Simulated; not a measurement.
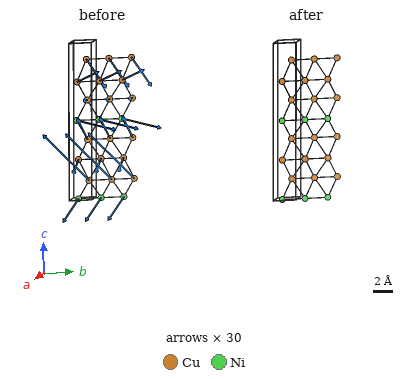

The structure of solid Cu3Ni (a generated structure, set up in P1) (coarse preliminary run) before (left) and after (right) a relaxation, at one scale. The blue arrows give the displacements (the part carried along by the change of the cell is left out), magnified 30 times.

A ball-and-stick model of the cell of the calculation, repeated 1 × 3 × 1 with one cell outlined, seen slightly off an axis.

Theory: DFT PBE, scalar-relativistic, plane waves, PAW. Settings: plane-wave cutoff 420 eV; k-point mesh 12 × 12 × 2; occupations gaussian; smearing width 0.2 eV; no spin polarisation; cell and atoms relaxed; force threshold 0.025 eV/Å; at most 60 steps.

### Summarise the run.

The run was cut off at its time limit before it had confirmed the relaxation, so the last structure need not be the relaxed one. The atom that moves furthest relative to the cell is a Cu atom (0.26 Å roughly along [2 −3 1]). By element the largest moves are Cu 0.26 Å, Ni 0.16 Å. The drawn cell changes as follows: a 2.498 → 2.533 Å (+1.4 %), b 2.518 → 2.543 Å (+1.0 %), c 16.787 → 16.799 Å (+0.1 %), α 90.3° → 89.8°, β 89.4° → 90.1°; the volume changes by +2.5 %. Among the contacts that change: Cu–Cu 2.919 → 2.590 Å, Cu–Ni 2.242 → 2.513 Å, Cu–Ni 2.335 → 2.538 Å, Cu–Cu 2.394 → 2.582 Å. The space group stays P1 (No. 1). After 2 geometry steps the energy has fallen by 0.498 eV per cell of the calculation. The largest force component goes from 2.5 to 0.05 eV/Å. The pressure goes from 6.21 to −0.97 GPa.

Limits of the set-up: an element that often carries a moment was run without spin polarisation.

The PBE cell relaxation behind this (8 atoms in its input) was stopped at its time limit after 9.6 min of wall time on one thread of Arm Neoverse V2, with a peak memory of 1 GiB. Launch command: `dft run input.yaml --threads 1 --pin off --max-ram 3072MiB --backend cpu --events-out ev --progress --plain --runs-dir out`. The host was shared, and the program was a development build.
